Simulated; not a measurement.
# Al$_{3}$Cu$_{2}$: a changed input and its effect

System: Al$_{3}$Cu$_{2}$ (P6₃/mmc, 10 atoms in the cell).
Method of run A: DFT, PBE, plane waves, PAW, no spin polarisation.

The structure was made by a generator, so it may or may not be a known phase. Text and figures count atoms from 1; the logs count them from 0 in places.

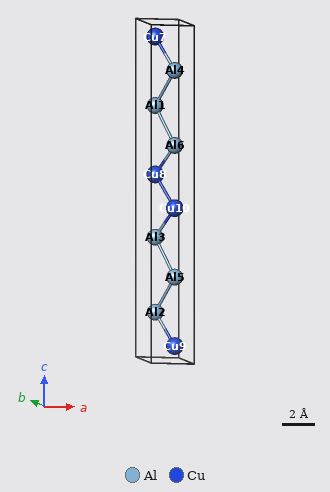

**Figure 1.** The structure (ball-and-stick view of the cell of the calculation, seen slightly off an axis; atoms are numbered from 1 in the order of the input).

### The input, run A
```yaml
crystal:
  lattice:
    - [2.7775891178, 0.0, 0.0]
    - [-1.3887945589, 2.4054627373, 0.0]
    - [0.0, 0.0, 21.7748531082]
  atoms:
    - { symbol: Al, position: [0.3333333333, 0.6666666667, 0.75] }
    - { symbol: Al, position: [0.3333333333, 0.6666666667, 0.1392064813] }
    - { symbol: Al, position: [0.3333333333, 0.6666666667, 0.3607935187] }
    - { symbol: Al, position: [0.6666666667, 0.3333333333, 0.8607935187] }
    - { symbol: Al, position: [0.6666666667, 0.3333333333, 0.25] }
    - { symbol: Al, position: [0.6666666667, 0.3333333333, 0.6392064813] }
    - { symbol: Cu, position: [0.3333333333, 0.6666666667, 0.9538526036] }
    - { symbol: Cu, position: [0.3333333333, 0.6666666667, 0.5461473964] }
    - { symbol: Cu, position: [0.6666666667, 0.3333333333, 0.0461473964] }
    - { symbol: Cu, position: [0.6666666667, 0.3333333333, 0.4538526036] }
basis:
  ecutwfc: "800 eV"
kpoints:
  mp_grid: { grid: [18, 18, 2] }
hamiltonian:
  xc: pbe
scf:
  occupations: { method: gaussian, width: 0.1 }
output:
  forces: true
  eigenvalues: true
  stress: true
```

Launched with:
```bash
dft run input.yaml --threads 1 --pin off --max-ram 2560MiB --backend cpu --events-out ev --progress --plain --runs-dir out
```

Hardware: 1 thread of Arm Neoverse V2, 256 GiB of memory available, shared host.

### Output, shortened to warnings, some set-up lines, iterations and results (run A)
```
Basis set: ecut = 800 eV, 7493 PW (Γ), exchange–correlation on 54×54×432 points (8 copies of the dense FFT grid, shifted against one another)
Symmetry: 24 space group operations
k-points: 74 of 648
Initial density: superposition of atomic densities (neutral atoms: chi_scale 0, normalization atom), corrected by the library's trained network
[...]
SCF iter   1: F=—  HF=-29725.808129 eV  |F-HF|=—  |Δ(HF+E_count)|=         —  Δρ=1.95e-3  dr2=8.29e-3  ethr=1.77e-3  ⟨swp⟩=6.8  Hψ=16988  notcnv=0  defer=34
SCF iter   2: F=—  HF=-29725.808623 eV  |F-HF|=—  |Δ(HF+E_count)|=   4.94e-4  Δρ=1.07e-3  dr2=3.16e-3  ethr=8.82e-6  ⟨swp⟩=1.9  Hψ=5476  notcnv=0  defer=40
SCF iter   3: F=—  HF=-29725.808608 eV  |F-HF|=—  |Δ(HF+E_count)|=   1.53e-5  Δρ=1.18e-3  dr2=2.25e-3  ethr=3.36e-6  ⟨swp⟩=2.0  Hψ=5856  notcnv=0  defer=40
SCF iter   4: F=—  HF=-29725.808296 eV  |F-HF|=—  |Δ(HF+E_count)|=   3.12e-4  Δρ=2.30e-4  dr2=2.09e-4  ethr=2.40e-6  ⟨swp⟩=2.3  Hψ=5465  notcnv=0  defer=40
SCF iter   5: F=—  HF=-29725.808279 eV  |F-HF|=—  |Δ(HF+E_count)|=   1.76e-5  Δρ=1.36e-4  dr2=1.52e-5  ethr=2.22e-7  ⟨swp⟩=2.2  Hψ=5768  notcnv=0  defer=40
SCF iter   6: F=—  HF=-29725.808384 eV  |F-HF|=—  |Δ(HF+E_count)|=   1.05e-4  Δρ=4.09e-5  dr2=1.76e-6  ethr=1.62e-8  ⟨swp⟩=2.2  Hψ=5330  notcnv=0  defer=40
SCF iter   7: F=—  HF=-29725.808383 eV  |F-HF|=—  |Δ(HF+E_count)|=   3.79e-7  Δρ=4.06e-6  dr2=1.89e-7  ethr=1.87e-9  ⟨swp⟩=2.0  Hψ=5515  notcnv=0  defer=40
SCF iter   8: F=-29725.808383 eV  HF=-29725.808383 eV  |F-HF|=2.66e-8  |Δ(HF+E_count)|=   9.87e-9  Δρ=3.26e-6  dr2=1.79e-8  ethr=1.06e-10  ⟨swp⟩=8.8  Hψ=13718  notcnv=0
SCF 1 converged in 8 iterations: F = -29725.808383 eV  dr2 = 1.79e-8
SCF converged after 8 iterations
Free energy (F): -29725.808383 eV
Harris-Foulkes:  -29725.808383 eV  (|F-HF|=2.66e-8)
Internal energy: -29725.784562 eV  (E = F + TS)
E sigma→0 (E₀):  -29725.796473 eV
Entropy (-TS):   -0.023821 eV (-2.382 meV/atom)
Fermi energy:    10.869011 eV
--- Per-component energies (eV) ---
  E_band       = -1789.108792
  E_kinetic    = 1336.870261
  E_local      = -41385.343036  (includes V_loc(G=0)·N_el)
  E_nonlocal   = 1625.603683
  E_hartree    = 19553.688133
  E_xc         = -596.435828
  E_vxc        = -635.651930  (∫ρ·V_xc dr)
  E_paw        = -9460.092686  (= ΣΔE_a)
  E_vpaw       = -1837.928665  (= ΣTr[D̂ρ^β])
  E_aug_tail   = 0.000307  (compensation charges beyond the density's cutoff)
  E_ewald      = -800.075396
  E_smearing   = -0.023821  (= −TS)
  E_closure    = -0.000000  (closes the sum)
  Σ components = -29725.808383   (vs F -29725.808383, Δ=0.00e0)
--- Forces (eV/Å), atoms counted from 1 ---
  atom   1  Al    -0.00000000     0.00000000     0.00000000
  atom   2  Al     0.00000000    -0.00000000    -0.00046795
  atom   3  Al     0.00000000    -0.00000000     0.00046795
  atom   4  Al     0.00000000     0.00000000     0.00046795
  atom   5  Al    -0.00000000    -0.00000000     0.00000000
  atom   6  Al     0.00000000     0.00000000    -0.00046795
  atom   7  Cu     0.00000000    -0.00000000     0.00276047
  atom   8  Cu     0.00000000    -0.00000000    -0.00276047
  atom   9  Cu    -0.00000000     0.00000000    -0.00276047
  atom  10  Cu    -0.00000000     0.00000000     0.00276047
  max |Σ_I F_I| component: 5.20e-17 eV/Å
--- Stress (GPa, compression-positive) ---
       -0.032183       0.000000       0.000000
        0.000000      -0.032183       0.000000
        0.000000       0.000000       0.003394
  P = ⅓ Tr σ = -0.0203 GPa (-0.203 kbar)
```

The input of run B differs as follows (lines with − go, lines with + come):
```diff
-  ecutwfc: "800 eV"
+  ecutwfc: 420
+  dispersion: d3bj
+  mixing: { algorithm: msr1, beta: 0.2, ndim: 2 }
```

How does run B compare with run A?

The total energies belong to different models, so their difference says nothing on which is more stable or more accurate. The pressure goes from −0.02 to −4.79 GPa. The largest force goes from 0.003 to 0.031 eV/Å. The SCF takes 16 iterations against 8. The plane waves at Γ go from 7493 to 2881.

### Output, shortened to warnings, some set-up lines, iterations and results (run B)
```
Basis set: ecut = 420 eV, 2881 PW (Γ), exchange–correlation on 40×40×300 points (8 copies of the dense FFT grid, shifted against one another)
Symmetry: 24 space group operations
k-points: 74 of 648
Initial density: superposition of atomic densities (neutral atoms: chi_scale 0, normalization atom), corrected by the library's trained network
[...]
SCF iter   1: F=—  HF=-29729.977959 eV  |F-HF|=—  |Δ(HF+E_count)|=         —  Δρ=1.86e-3  dr2=7.62e-3  ethr=1.77e-3  ⟨swp⟩=6.8  Hψ=16935  notcnv=0  defer=38
SCF iter   2: F=—  HF=-29729.978555 eV  |F-HF|=—  |Δ(HF+E_count)|=   5.96e-4  Δρ=1.48e-3  dr2=4.20e-3  ethr=8.11e-6  ⟨swp⟩=2.0  Hψ=5561  notcnv=0  defer=44
SCF iter   3: F=—  HF=-29729.978593 eV  |F-HF|=—  |Δ(HF+E_count)|=   3.79e-5  Δρ=1.15e-3  dr2=3.68e-3  ethr=4.47e-6  ⟨swp⟩=2.1  Hψ=5525  notcnv=0  defer=44
SCF iter   4: F=—  HF=-29729.978458 eV  |F-HF|=—  |Δ(HF+E_count)|=   1.35e-4  Δρ=8.45e-4  dr2=1.29e-3  ethr=3.92e-6  ⟨swp⟩=1.4  Hψ=4600  notcnv=0  defer=44
SCF iter   5: F=—  HF=-29729.978451 eV  |F-HF|=—  |Δ(HF+E_count)|=   6.60e-6  Δρ=7.10e-4  dr2=1.38e-3  ethr=1.37e-6  ⟨swp⟩=2.0  Hψ=5561  notcnv=0  defer=44
[... 7 lines ...]
SCF iter  13: F=—  HF=-29729.978287 eV  |F-HF|=—  |Δ(HF+E_count)|=   2.67e-7  Δρ=2.09e-5  dr2=1.44e-6  ethr=1.86e-9  ⟨swp⟩=2.0  Hψ=5855  notcnv=0  defer=44
SCF iter  14: F=—  HF=-29729.978286 eV  |F-HF|=—  |Δ(HF+E_count)|=   1.08e-7  Δρ=1.37e-5  dr2=2.31e-7  ethr=1.53e-9  ⟨swp⟩=2.0  Hψ=5454  notcnv=0  defer=44
SCF iter  15: F=—  HF=-29729.978286 eV  |F-HF|=—  |Δ(HF+E_count)|=   1.36e-9  Δρ=1.53e-5  dr2=4.79e-7  ethr=2.46e-10  ⟨swp⟩=2.7  Hψ=7312  notcnv=0  defer=44
SCF iter  16: F=-29729.978286 eV  HF=-29729.978286 eV  |F-HF|=5.20e-8  |Δ(HF+E_count)|=   5.01e-8  Δρ=3.09e-6  dr2=6.23e-8  ethr=1.06e-10  ⟨swp⟩=7.5  Hψ=16644  notcnv=0
SCF 1 converged in 16 iterations: F = -29729.978286 eV  dr2 = 6.23e-8
SCF converged after 16 iterations
Free energy (F): -29729.978286 eV
Harris-Foulkes:  -29729.978286 eV  (|F-HF|=5.20e-8)
Internal energy: -29729.954468 eV  (E = F + TS)
E sigma→0 (E₀):  -29729.966377 eV
Entropy (-TS):   -0.023818 eV (-2.382 meV/atom)
Fermi energy:    10.870289 eV
--- Per-component energies (eV) ---
  E_band       = -1788.947459
  E_kinetic    = 1337.231557
  E_local      = -41383.064483  (includes V_loc(G=0)·N_el)
  E_nonlocal   = 1622.887557
  E_hartree    = 19551.751456
  E_xc         = -596.546495
  E_vxc        = -635.797935  (∫ρ·V_xc dr)
  E_paw        = -9457.954154  (= ΣΔE_a)
  E_vpaw       = -1833.657134  (= ΣTr[D̂ρ^β])
  E_aug_tail   = 0.001065  (compensation charges beyond the density's cutoff)
  E_ewald      = -800.075396
  E_disp       = -4.185575  (pairwise vdW)
  E_smearing   = -0.023818  (= −TS)
  E_closure    = 0.000000  (closes the sum)
  Σ components = -29729.978286   (vs F -29729.978286, Δ=0.00e0)
--- Forces (eV/Å), atoms counted from 1 ---
  atom   1  Al     0.00000000     0.00000000     0.00000000
  atom   2  Al     0.00000000    -0.00000000    -0.03057436
  atom   3  Al    -0.00000000    -0.00000000     0.03057436
  atom   4  Al    -0.00000000     0.00000000     0.03057436
  atom   5  Al     0.00000000    -0.00000000     0.00000000
  atom   6  Al    -0.00000000     0.00000000    -0.03057436
  atom   7  Cu     0.00000000    -0.00000000     0.02101005
  atom   8  Cu    -0.00000000    -0.00000000    -0.02101005
  atom   9  Cu     0.00000000     0.00000000    -0.02101005
  atom  10  Cu    -0.00000000     0.00000000     0.02101005
  max |Σ_I F_I| component: 2.89e-17 eV/Å
--- Stress (GPa, compression-positive) ---
       -4.819486      -0.000000      -0.000000
       -0.000000      -4.819486      -0.000000
       -0.000000      -0.000000      -4.720363
  P = ⅓ Tr σ = -4.7864 GPa (-47.864 kbar)
```

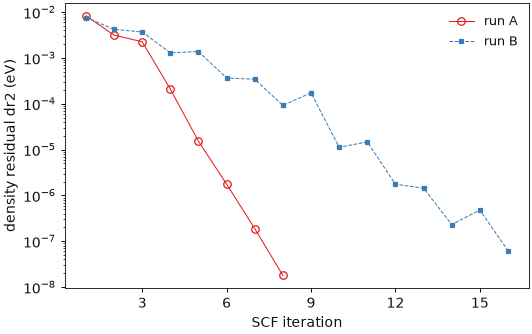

**Figure 2.** Convergence of the two runs: density residual dr2 against the SCF iteration. Run A takes 8 iterations in all, and run B takes 16.

### The two runs side by side

| quantity | run A | run B |
| --- | --- | --- |
| outcome | converged | converged |
| free energy per atom (eV) | −2972.5808 | −2972.9978 |
| energy per atom, smearing taken to zero (eV) | −2972.5796 | −2972.9966 |
| gap on the mesh (eV) | 0.00 | 0.00 |
| pressure (GPa) | −0.02 | −4.79 |
| largest force (eV/Å) | 0.003 | 0.031 |
| SCF iterations | 8 | 16 |
| irreducible k-points | 74 | 74 |
| plane waves at Γ | 7493 | 2881 |
| wall time (shared host) | 71 s | 59 s |
